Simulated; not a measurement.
# Single-point calculation, with input and output: GeSe

- system: GeSe (2 atoms in the cell)
- method: independent-particle optics of PBE with spin-orbit coupling bands, plane waves, PAW

The structure was built on a prototype by a generator. The geometry comes from this level: r2SCAN.

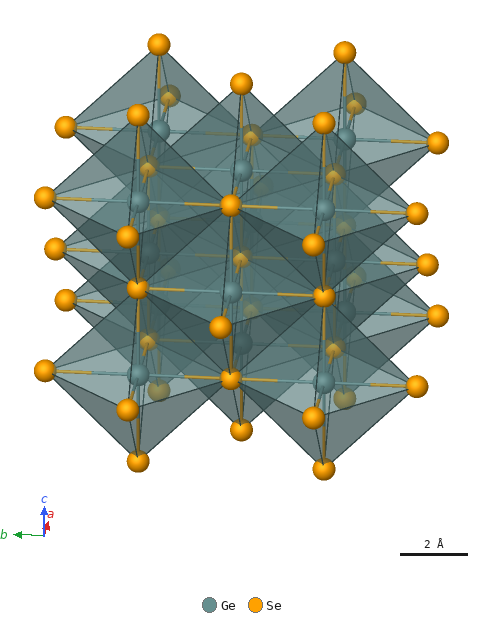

**Figure 1.** The structure (polyhedral view of the cell 4 times as large as that of the calculation, set on its symmetry axes, seen at an oblique angle; polyhedra are completed across the faces of the cell).

**Input file**
```yaml
crystal:
  lattice:
    - [0.0, 2.8108905625, 2.8108905625]
    - [2.8108905625, 0.0, 2.8108905625]
    - [2.8108905625, 2.8108905625, 0.0]
  atoms:
    - { symbol: Ge, position: [0.0, 0.0, 0.0] }
    - { symbol: Se, position: [0.5, 0.5, 0.5] }
kpoints:
  mp_grid: { grid: [6, 6, 6] }
hamiltonian:
  xc: pbe
scf:
  occupations: { method: fermi_dirac, width: 0.02 }
  n_extra_bands: 24
magnetization:
  noncollinear: true
  spin_orbit: true
output:
  optics: { e_range: [0, 12], de: 0.05, sigma: 0.1, bands: scf }
  write_density: true
  write_potential: true
  elf: true
  volumetric_format: npy
```

Machine: 4 threads of Arm Neoverse V2, 24 GiB of memory available, shared host.

Run as:
```bash
dft run input.yaml --threads 4 --pin off --max-ram 3686MiB --backend cpu --events-out ev --progress --plain --runs-dir out
```

**The program's output**
```
scf.n_extra_bands = 24 over 30 filled bands (N_el = 30.0): the run solves 54 bands
Engine: dft, aarch64-unknown-linux-gnu
Pseudopotentials: kind: paw_fr
Pseudopotential: Ge, paw_fr, valence charge 14, recommended cutoff 420 eV (normal), Ge.paw#standard-fr
Pseudopotential: Se, paw_fr, valence charge 16, recommended cutoff 420 eV (normal), Se.paw#standard-fr
Functional definition: PBE
  parameter kappa = 0.804
  parameter beta = 0.06672455060314922
  exchange = pbe_x(kappa = kappa, mu = beta*pi^2/3)
  correlation = pbe_c(beta = beta)
non-collinear run that drives no moment, with spin-orbit: no starting moment large enough to seed its density (crystal.atoms[].spin), no starting occupations that ask for one, no magnetisation constraint and no magnetic field, so the semilocal B_xc is pinned to zero
Crystal: 2 atoms, lattice volume = 44.418 Å³
Basis set: ecut = 420 eV, 893 PW (Γ)
Bands: 54, of which v1, the nominal top of the filled ones, is band 30 counted from 1 (29 counted from 0)
Symmetry: 48 space group operations + 48 with time reversal
Magnetic group: BNS 225.117 (UNI 1619), of the structure as read, at distance tolerance 3.5e-5 Å
k-points: 16 of 216
Projection manifold: j_resolved (fully-relativistic pseudo-atomic orbitals)
Non-local potential: Ge, projectors of the file, l = 0: 2, l = 1: 4, l = 2: 6, l = 3: 2
Non-local potential: Se, projectors of the file, l = 0: 2, l = 1: 4, l = 2: 6, l = 3: 2
PAW form: soft (Blöchl's): semilocal exchange-correlation on the pseudo side does not see the compensation charge
PAW one-centre angular grid: Ge, 590 points (default); XC on 64 Gauss nodes
PAW one-centre angular grid: Se, 590 points (default); XC on 96 Gauss nodes
Initial density: superposition of atomic densities (chi_scale 0.1, normalization cell, long waves kept (reshape's long-wave potential 0.00 eV rms))
Initial wavefunctions: pseudopotential atomic-orbital guess
Functional: x = pbe(κ = 0.804, μ = 0.2195149727645171), c = pbe(β = 0.06672455060314922)
SCF iter   1: F=—  HF=-9764.887276 eV  |F-HF|=—  |Δ(HF+E_count)|=         —  Δρ=2.80e-2  dr2=3.87e-1  dr2_m=0.00e0 (ungated)  ethr=3.10e-3  |M|=0.00e0 ∫|m|=0.00e0 μB  |m|>n=0.0e0 m-floor=0.0e0 τ_xc=0.0e0  β_m=0.30  ⟨swp⟩=6.3  Hψ=2479  notcnv=0  defer=128
preconditioner: auto → none  [insulator: Δε(μ)=0.275 eV  Ē_g=16.639 eV  σ=0.020 eV  W_gap=1.00  n_scr=14 (ndim 8)  ℏωp=17.6 eV  f_vac=0.000  D(μ)=0.00/eV (n_scr^D=0)  ε∞_Penn≈2.1]
SCF iter   2: F=—  HF=-9764.770113 eV  |F-HF|=—  |Δ(HF+E_count)|=   1.17e-1  Δρ=1.50e-2  dr2=6.48e-2  dr2_m=0.00e0 (ungated)  ethr=1.29e-3  |M|=0.00e0 ∫|m|=0.00e0 μB  |m|>n=0.0e0 m-floor=0.0e0 τ_xc=0.0e0  β_m=0.37  ⟨swp⟩=2.0  Hψ=566  notcnv=0  defer=274
SCF iter   3: F=—  HF=-9764.756065 eV  |F-HF|=—  |Δ(HF+E_count)|=   1.40e-2  Δρ=7.48e-3  dr2=1.55e-2  dr2_m=0.00e0 (ungated)  ethr=2.16e-4  |M|=0.00e0 ∫|m|=0.00e0 μB  |m|>n=0.0e0 m-floor=0.0e0 τ_xc=0.0e0  β_m=0.56  ⟨swp⟩=2.1  Hψ=359  notcnv=0  defer=274
SCF iter   4: F=—  HF=-9764.753821 eV  |F-HF|=—  |Δ(HF+E_count)|=   2.24e-3  Δρ=4.56e-4  dr2=8.23e-5  dr2_m=0.00e0 (ungated)  ethr=5.16e-5  |M|=0.00e0 ∫|m|=0.00e0 μB  |m|>n=0.0e0 m-floor=0.0e0 τ_xc=0.0e0  β_m=0.57  ⟨swp⟩=3.0  Hψ=578  notcnv=0  defer=274
SCF iter   5: F=—  HF=-9764.753844 eV  |F-HF|=—  |Δ(HF+E_count)|=   2.30e-5  Δρ=2.54e-4  dr2=1.27e-5  dr2_m=0.00e0 (ungated)  ethr=2.74e-7  |M|=0.00e0 ∫|m|=0.00e0 μB  |m|>n=0.0e0 m-floor=0.0e0 τ_xc=0.0e0  β_m=0.66  ⟨swp⟩=2.0  Hψ=455  notcnv=0  defer=274
SCF iter   6: F=—  HF=-9764.753851 eV  |F-HF|=—  |Δ(HF+E_count)|=   6.96e-6  Δρ=6.46e-5  dr2=8.42e-7  dr2_m=0.00e0 (ungated)  ethr=4.23e-8  |M|=0.00e0 ∫|m|=0.00e0 μB  |m|>n=0.0e0 m-floor=0.0e0 τ_xc=0.0e0  β_m=0.70  ⟨swp⟩=2.2  Hψ=392  notcnv=0  defer=274
SCF iter   7: F=—  HF=-9764.753853 eV  |F-HF|=—  |Δ(HF+E_count)|=   1.77e-6  Δρ=1.35e-5  dr2=3.81e-8  dr2_m=0.00e0 (ungated)  ethr=2.81e-9  |M|=0.00e0 ∫|m|=0.00e0 μB  |m|>n=0.0e0 m-floor=0.0e0 τ_xc=0.0e0  β_m=0.85  ⟨swp⟩=2.0  Hψ=535  notcnv=0  defer=274
SCF iter   8: F=—  HF=-9764.753853 eV  |F-HF|=—  |Δ(HF+E_count)|=   2.24e-9  Δρ=8.15e-7  dr2=2.28e-10  dr2_m=0.00e0 (ungated)  ethr=1.27e-10  |M|=0.00e0 ∫|m|=0.00e0 μB  |m|>n=0.0e0 m-floor=0.0e0 τ_xc=0.0e0  β_m=0.77  ⟨swp⟩=2.0  Hψ=432  notcnv=0  defer=274
SCF iter   9: F=-9764.753853 eV  HF=-9764.753853 eV  |F-HF|=9.09e-12  |Δ(HF+E_count)|=  5.42e-10  Δρ=1.44e-7  dr2=4.88e-12  dr2_m=0.00e0 (ungated)  ethr=1.00e-12  |M|=0.00e0 ∫|m|=0.00e0 μB  |m|>n=0.0e0 m-floor=0.0e0 τ_xc=0.0e0  ⟨swp⟩=9.1  Hψ=2427  notcnv=0
SCF 1 converged in 9 iterations: F = -9764.753853 eV  dr2 = 4.88e-12
  greatest PAW one-centre occupation: 0.999 electrons in one spin orbital (limit 2), on the Se atom at site 1 (counted from 0), in its partial waves of l = 2
```

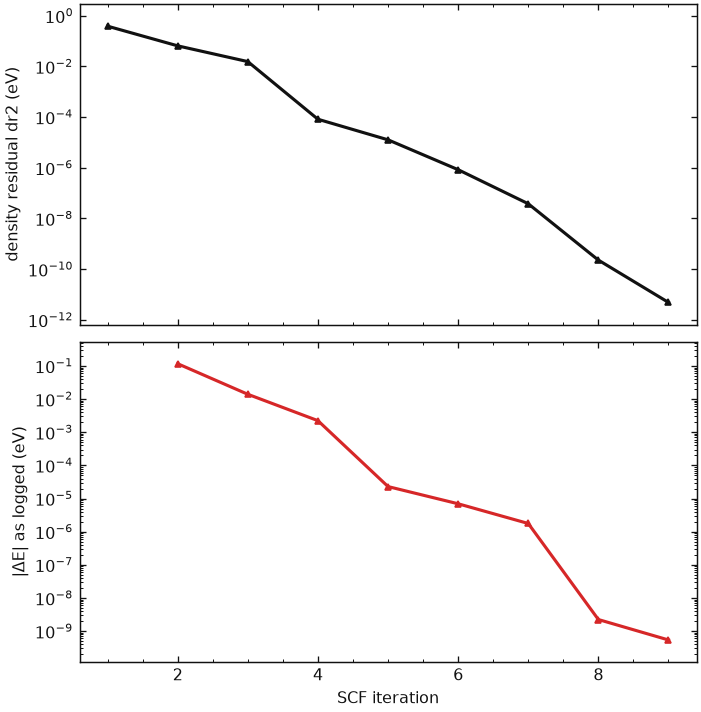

**Figure 2.** Convergence of the self-consistent field: density residual dr2 and size of the energy change against the SCF iteration. The residual falls at every step.

```
Optics k sum: 0 of 16 k-points
Optics k sum: 1 of 16 k-points
Optics k sum: 2 of 16 k-points
Optics k sum: 3 of 16 k-points
Optics k sum: 4 of 16 k-points
Optics k sum: 5 of 16 k-points
Optics k sum: 6 of 16 k-points
Optics k sum: 7 of 16 k-points
Optics k sum: 8 of 16 k-points
Optics k sum: 9 of 16 k-points
Optics k sum: 10 of 16 k-points
Optics k sum: 11 of 16 k-points
Optics k sum: 12 of 16 k-points
Optics k sum: 13 of 16 k-points
Optics k sum: 14 of 16 k-points
Optics k sum: 15 of 16 k-points
Optics k sum: 16 of 16 k-points
Optics k sum: 0 of 16 k-points
Optics k sum: 1 of 16 k-points
Optics k sum: 2 of 16 k-points
Optics k sum: 3 of 16 k-points
Optics k sum: 4 of 16 k-points
Optics k sum: 5 of 16 k-points
Optics k sum: 6 of 16 k-points
Optics k sum: 7 of 16 k-points
Optics k sum: 8 of 16 k-points
Optics k sum: 9 of 16 k-points
Optics k sum: 10 of 16 k-points
Optics k sum: 11 of 16 k-points
Optics k sum: 12 of 16 k-points
Optics k sum: 13 of 16 k-points
Optics k sum: 14 of 16 k-points
Optics k sum: 15 of 16 k-points
Optics k sum: 16 of 16 k-points
Optics k sum: 0 of 16 k-points
Optics k sum: 1 of 16 k-points
Optics k sum: 2 of 16 k-points
Optics k sum: 3 of 16 k-points
Optics k sum: 4 of 16 k-points
Optics k sum: 5 of 16 k-points
Optics k sum: 6 of 16 k-points
Optics k sum: 7 of 16 k-points
Optics k sum: 8 of 16 k-points
Optics k sum: 9 of 16 k-points
Optics k sum: 10 of 16 k-points
Optics k sum: 11 of 16 k-points
Optics k sum: 12 of 16 k-points
Optics k sum: 13 of 16 k-points
Optics k sum: 14 of 16 k-points
Optics k sum: 15 of 16 k-points
Optics k sum: 16 of 16 k-points
Optics k sum: 0 of 16 k-points
Optics k sum: 1 of 16 k-points
Optics k sum: 2 of 16 k-points
Optics k sum: 3 of 16 k-points
Optics k sum: 4 of 16 k-points
Optics k sum: 5 of 16 k-points
Optics k sum: 6 of 16 k-points
Optics k sum: 7 of 16 k-points
Optics k sum: 8 of 16 k-points
Optics k sum: 9 of 16 k-points
Optics k sum: 10 of 16 k-points
Optics k sum: 11 of 16 k-points
Optics k sum: 12 of 16 k-points
Optics k sum: 13 of 16 k-points
Optics k sum: 14 of 16 k-points
Optics k sum: 15 of 16 k-points
Optics k sum: 16 of 16 k-points
Optics k sum: 0 of 16 k-points
Optics k sum: 1 of 16 k-points
Optics k sum: 2 of 16 k-points
Optics k sum: 3 of 16 k-points
Optics k sum: 4 of 16 k-points
Optics k sum: 5 of 16 k-points
Optics k sum: 6 of 16 k-points
Optics k sum: 7 of 16 k-points
Optics k sum: 8 of 16 k-points
Optics k sum: 9 of 16 k-points
Optics k sum: 10 of 16 k-points
Optics k sum: 11 of 16 k-points
Optics k sum: 12 of 16 k-points
Optics k sum: 13 of 16 k-points
Optics k sum: 14 of 16 k-points
Optics k sum: 15 of 16 k-points
Optics k sum: 16 of 16 k-points
SCF converged after 9 iterations
Magnetization: |M| = 0.0000 μB,  M = (+0.0000, +0.0000, +0.0000) μB
Absolute magnetization: 0.0000 μB (∫|m|)
  site 0: m = (+0.0000, +0.0000, +0.0000) μB, |m| = 0.0000 μB  (R = 1.16 Å)
  site 1: m = (+0.0000, +0.0000, +0.0000) μB, |m| = 0.0000 μB  (R = 1.16 Å)
Free energy (F): -9764.753853 eV
Harris-Foulkes:  -9764.753853 eV  (|F-HF|=9.09e-12)
Internal energy: -9764.753689 eV  (E = F + TS)
E sigma→0 (E₀):  -9764.753771 eV
Entropy (-TS):   -0.000164 eV (-0.082 meV/atom)
Fermi energy:    9.728516 eV
--- Per-component energies (eV) ---
  E_band       = -505.378258
  E_kinetic    = 227.347068
  E_local      = -4545.911666  (includes V_loc(G=0)·N_el)
  E_nonlocal   = -181.546021
  E_hartree    = 2120.616377
  E_xc         = -179.578407
  E_vxc        = -162.284616  (∫ρ·V_xc dr)
  E_paw        = -3926.370754  (= ΣΔE_a)
  E_vpaw       = -84.215554  (= ΣTr[D̂ρ^β])
  E_aug_tail   = -0.000182  (compensation charges beyond the density's cutoff)
  E_ewald      = -3279.310103
  E_smearing   = -0.000164  (= −TS)
  E_closure    = 0.000000  (closes the sum)
  Σ components = -9764.753853   (vs F -9764.753853, Δ=0.00e0)
--- Band table (eV; the first three rows and the last of 16) ---
  k-point 0: bands = ["-38.9557", "-38.9557", "-38.9557", "-38.9557", "-38.0624", "-38.0624", "-38.0624", "-38.0624", "-38.0614", "-38.0614", "-15.8714", "-15.8714", "-15.8714", "-15.8714", "-15.2882", "-15.2882", "-15.2882", "-15.2882", "-15.2869", "-15.2869", "-5.2613", "-5.2613", "4.1380", "4.1380", "7.0558", "7.0558", "7.4483", "7.4483", "7.4483", "7.4483", "13.4423", "13.4423", "13.8396", "13.8396", "13.8396", "13.8396", "15.6310", "15.6310", "15.6310", "15.6310", "15.6515", "15.6515", "18.0188", "18.0188", "18.0188", "18.0188", "19.0088", "19.0088", "19.3000", "19.3000", "34.0489", "34.0489", "34.0489", "34.0489"]
  k-point 1: bands = ["-38.9557", "-38.9557", "-38.9556", "-38.9556", "-38.0624", "-38.0624", "-38.0624", "-38.0624", "-38.0614", "-38.0614", "-15.8715", "-15.8715", "-15.8709", "-15.8709", "-15.2889", "-15.2889", "-15.2877", "-15.2877", "-15.2861", "-15.2861", "-4.9918", "-4.9918", "2.9542", "2.9542", "7.1792", "7.1792", "7.4666", "7.4666", "8.0818", "8.0818", "12.2914", "12.2914", "12.5821", "12.5821", "12.6138", "12.6138", "15.7326", "15.7326", "16.3585", "16.3585", "16.3635", "16.3635", "19.9004", "19.9004", "19.9624", "19.9624", "20.7691", "20.7691", "21.1603", "21.1603", "29.7593", "29.7593", "30.0020", "30.0020"]
  k-point 2: bands = ["-38.9557", "-38.9557", "-38.9556", "-38.9556", "-38.0625", "-38.0625", "-38.0623", "-38.0623", "-38.0613", "-38.0613", "-15.8718", "-15.8718", "-15.8699", "-15.8699", "-15.2902", "-15.2902", "-15.2865", "-15.2865", "-15.2846", "-15.2846", "-4.2976", "-4.2976", "1.0869", "1.0869", "7.3094", "7.3094", "7.5763", "7.5763", "8.9298", "8.9298", "10.7661", "10.7661", "10.9846", "10.9846", "11.0093", "11.0093", "17.0052", "17.0052", "18.3325", "18.3325", "18.3431", "18.3431", "22.3461", "22.3461", "23.5047", "23.5047", "23.6030", "23.6030", "25.4873", "25.4873", "25.5067", "25.5067", "25.6089", "25.6089"]
  k-point 15: bands = ["-38.9556", "-38.9556", "-38.9555", "-38.9555", "-38.0624", "-38.0624", "-38.0623", "-38.0623", "-38.0612", "-38.0612", "-15.8712", "-15.8712", "-15.8701", "-15.8701", "-15.2910", "-15.2910", "-15.2875", "-15.2875", "-15.2823", "-15.2823", "-3.4045", "-3.4045", "1.4886", "1.4886", "3.6700", "3.6700", "4.7235", "4.7235", "7.5378", "7.5378", "12.1292", "12.1292", "13.9903", "13.9903", "15.8155", "15.8155", "15.9192", "15.9192", "18.7605", "18.7605", "21.8748", "21.8748", "23.6206", "23.6206", "23.8840", "23.8840", "24.7407", "24.7407", "25.9736", "25.9736", "26.0409", "26.0409", "26.0503", "26.0503"]
```

**File rho_z.tsv**
```
# z_ang	rho[e/angstrom^3]	m_x[e/angstrom^3]	m_y[e/angstrom^3]	m_z[e/angstrom^3]	m_norm[e/angstrom^3]
# format = dft-planar-average/11
# lattice	0.000000000	2.810890563	2.810890563
# lattice	2.810890563	0.000000000	2.810890563
# lattice	2.810890563	2.810890563	0.000000000
# sites	2
# site	32	0.000000000	0.000000000	0.000000000
# site	34	2.810890563	2.810890563	2.810890563
0.000000	1.391692e0	0.000000e0	0.000000e0	0.000000e0	0.000000e0
0.147230	1.221804e0	0.000000e0	0.000000e0	0.000000e0	0.000000e0
0.294459	8.568896e-1	0.000000e0	0.000000e0	0.000000e0	0.000000e0
0.441689	5.380024e-1	0.000000e0	0.000000e0	0.000000e0	0.000000e0
0.588918	3.576255e-1	0.000000e0	0.000000e0	0.000000e0	0.000000e0
0.736148	2.813491e-1	0.000000e0	0.000000e0	0.000000e0	0.000000e0
0.883378	2.581939e-1	0.000000e0	0.000000e0	0.000000e0	0.000000e0
1.030607	2.637213e-1	0.000000e0	0.000000e0	0.000000e0	0.000000e0
1.177837	2.994851e-1	0.000000e0	0.000000e0	0.000000e0	0.000000e0
1.325067	3.837940e-1	0.000000e0	0.000000e0	0.000000e0	0.000000e0
1.472296	5.503835e-1	0.000000e0	0.000000e0	0.000000e0	0.000000e0
1.619526	8.260548e-1	0.000000e0	0.000000e0	0.000000e0	0.000000e0
1.766755	1.166524e0	0.000000e0	0.000000e0	0.000000e0	0.000000e0
1.913985	1.418192e0	0.000000e0	0.000000e0	0.000000e0	0.000000e0
2.061215	1.418192e0	0.000000e0	0.000000e0	0.000000e0	0.000000e0
2.208444	1.166524e0	0.000000e0	0.000000e0	0.000000e0	0.000000e0
2.355674	8.260548e-1	0.000000e0	0.000000e0	0.000000e0	0.000000e0
2.502903	5.503835e-1	0.000000e0	0.000000e0	0.000000e0	0.000000e0
2.650133	3.837940e-1	0.000000e0	0.000000e0	0.000000e0	0.000000e0
2.797363	2.994851e-1	0.000000e0	0.000000e0	0.000000e0	0.000000e0
2.944592	2.637213e-1	0.000000e0	0.000000e0	0.000000e0	0.000000e0
3.091822	2.581939e-1	0.000000e0	0.000000e0	0.000000e0	0.000000e0
3.239051	2.813491e-1	0.000000e0	0.000000e0	0.000000e0	0.000000e0
3.386281	3.576255e-1	0.000000e0	0.000000e0	0.000000e0	0.000000e0
3.533511	5.380024e-1	0.000000e0	0.000000e0	0.000000e0	0.000000e0
3.680740	8.568896e-1	0.000000e0	0.000000e0	0.000000e0	0.000000e0
3.827970	1.221804e0	0.000000e0	0.000000e0	0.000000e0	0.000000e0
```

**File v_z.tsv**
```
# z_ang	v_es[eV]	v_tot[eV]	b_x[eV]	b_y[eV]	b_z[eV]
# format = dft-planar-average/11
# xc	pbe
# density_cutoff_ev	1680
# datasets	Ge=:simpson_from_first_knot:soft	Se=:simpson_from_first_knot:soft
# lattice	0.000000000	2.810890563	2.810890563
# lattice	2.810890563	0.000000000	2.810890563
# lattice	2.810890563	2.810890563	0.000000000
# sites	2
# site	32	0.000000000	0.000000000	0.000000000
# site	34	2.810890563	2.810890563	2.810890563
0.000000	3.772994e0	-6.051975e0	0.000000e0	0.000000e0	0.000000e0
0.147230	3.923644e0	-5.891874e0	0.000000e0	0.000000e0	0.000000e0
0.294459	4.345656e0	-5.436328e0	0.000000e0	0.000000e0	0.000000e0
0.441689	4.957824e0	-4.762585e0	0.000000e0	0.000000e0	0.000000e0
0.588918	5.652212e0	-3.988499e0	0.000000e0	0.000000e0	0.000000e0
0.736148	6.298404e0	-3.288603e0	0.000000e0	0.000000e0	0.000000e0
0.883378	6.707544e0	-2.901218e0	0.000000e0	0.000000e0	0.000000e0
1.030607	6.823123e0	-2.862257e0	0.000000e0	0.000000e0	0.000000e0
1.177837	6.761124e0	-3.021170e0	0.000000e0	0.000000e0	0.000000e0
1.325067	6.681772e0	-3.241204e0	0.000000e0	0.000000e0	0.000000e0
1.472296	6.680424e0	-3.433695e0	0.000000e0	0.000000e0	0.000000e0
1.619526	6.721333e0	-3.590447e0	0.000000e0	0.000000e0	0.000000e0
1.766755	6.760012e0	-3.709295e0	0.000000e0	0.000000e0	0.000000e0
1.913985	6.782131e0	-3.772849e0	0.000000e0	0.000000e0	0.000000e0
2.061215	6.782131e0	-3.772849e0	0.000000e0	0.000000e0	0.000000e0
2.208444	6.760012e0	-3.709295e0	0.000000e0	0.000000e0	0.000000e0
2.355674	6.721333e0	-3.590447e0	0.000000e0	0.000000e0	0.000000e0
2.502903	6.680424e0	-3.433695e0	0.000000e0	0.000000e0	0.000000e0
2.650133	6.681772e0	-3.241204e0	0.000000e0	0.000000e0	0.000000e0
2.797363	6.761124e0	-3.021170e0	0.000000e0	0.000000e0	0.000000e0
2.944592	6.823123e0	-2.862257e0	0.000000e0	0.000000e0	0.000000e0
3.091822	6.707544e0	-2.901218e0	0.000000e0	0.000000e0	0.000000e0
3.239051	6.298404e0	-3.288603e0	0.000000e0	0.000000e0	0.000000e0
3.386281	5.652212e0	-3.988499e0	0.000000e0	0.000000e0	0.000000e0
3.533511	4.957824e0	-4.762585e0	0.000000e0	0.000000e0	0.000000e0
3.680740	4.345656e0	-5.436328e0	0.000000e0	0.000000e0	0.000000e0
3.827970	3.923644e0	-5.891874e0	0.000000e0	0.000000e0	0.000000e0
```

**Results in brief**

| quantity | value |
| --- | --- |
| outcome | converged |
| space group (tolerance 0.01 Å) | Fm-3m (225) |
| electrons treated | 30 |
| free energy | −9764.7539 eV |
| Fermi energy | 9.729 eV |
| band gap | 0.15 eV |
| net moment of the cell | 0.00 μB |
| integrated absolute moment | 0.00 μB |
| wall time | 2.2 min (CPU time 4.3 min) |
| peak memory | 0.78 GiB |

Warnings of the run: the optical spectrum is taken on partly filled bands.
